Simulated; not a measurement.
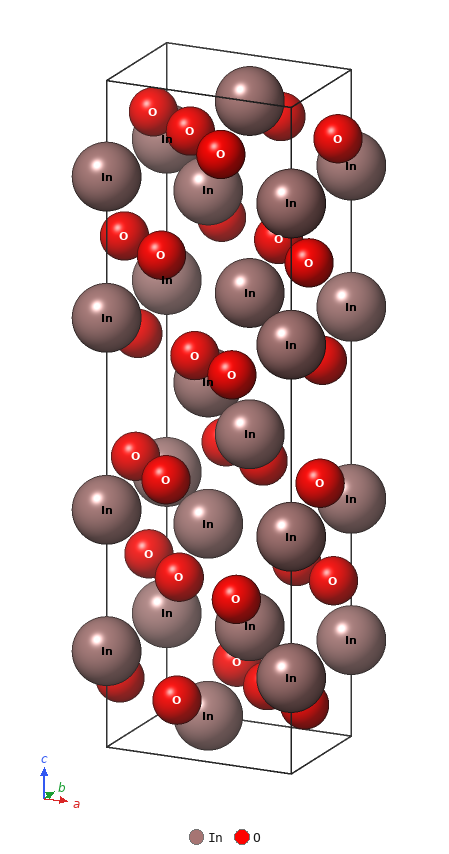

Shown here is a spheres-only view of the crystal, taken slightly off an axis. One conventional unit cell is framed, with atoms on its boundary repeated.

In₂O₃, space group R-3c (No. 167), a = 5.67 Å, b = 5.67 Å, c = 15.00 Å, α = 90.00°, β = 90.00°, γ = 120.00°.

Computational set-up: DFT, PBE, plane waves, PAW, wavefunction cutoff 420 eV, k-points about 0.22 Å⁻¹ apart, Fermi-Dirac smearing of 0.02 eV, no spin polarisation.

Does it come out as a metal, or with a gap?

A semiconductor at this level, with a gap of 0.64 eV, indirect; the smallest direct gap is 0.76 eV.

Under what pressure is the structure?

The computed pressure is -6.8 GPa (stretched: it would shrink). The stress isn't hydrostatic: its largest component is 7.5 GPa in size.

The initial geometry was a structure type filled with these elements by a generator (whether the compound takes this form wasn't checked). The cell was then strained or its atoms displaced on purpose. It was run through an electronic-structure code as a DFT input.

At this level of theory the cell isn't at rest (stretched, at -7 GPa), so its distances can differ from those at equilibrium, the more so the softer the solid.

Timing: the PBE single point behind this (10 atoms in its input) took 5.3 s of wall time on 2 threads of AMD EPYC 7R13 (Zen 3), with a peak memory of 0.64 GiB. Command: `dft run input.yaml --threads 2 --pin off --max-ram 29491MiB --backend cpu --events-out ev --progress --plain --runs-dir out`. The host was shared with other jobs. The program was a development build.
